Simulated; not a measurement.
Consider HoSi₂Ir₂.

```
Si Ir Ho
1.0
    -4.02639    0.00068    0.04040
    -0.00068    4.10501    0.01964
    -1.96503    2.02926   -4.89043
Si Ir Ho
2 2 1
Cartesian
  -2.0251 2.0585 -1.1620
  -4.0097 4.0755 -3.5728
  -1.9847 4.1791 -2.3688
  -3.9323 1.9591 -2.3288
  -4.0169 4.1054 -0.0523
```

Space group P1; a generated structure, not necessarily the stable one; computed pressure about 5 GPa in this cell; the SCF solution may not be the lowest one; Hubbard U of 6.36 eV on Ho f only; site moments Ho: +4.1 μB in one cell of 5 atoms (parallel main moments, as the calculation's own cell holds one site of this kind); spin-polarised.

Method: DFT, PAW plane waves, r2SCAN+U.

**Predict the electron localisation function between the atoms.**

Si–Si (2.48 Å): the ELF peaks at about 0.90 between the atoms.
Ho–Si (3.06 Å): the ELF peaks at about 0.55 in the valence shell of Si, 1.0 Å from its nucleus, and drops to about 0.05 between the two atoms; no localised pair shows between them.

**What Bader charges does the calculation give?**

Electrons move from Si and Ho towards Ir. Bader charges: Si +0.81 to +0.94, Ir −1.73 and Ho +1.71 e.

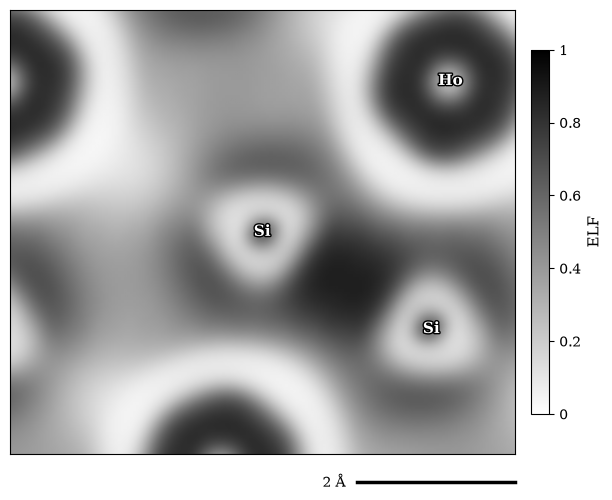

Computed electron localisation function on the (111) plane of the conventional cell. 

Timing: the run behind this (5 atoms in its input) took 3.5 min (wall time) on one thread (processor not recorded). The program was a development build.
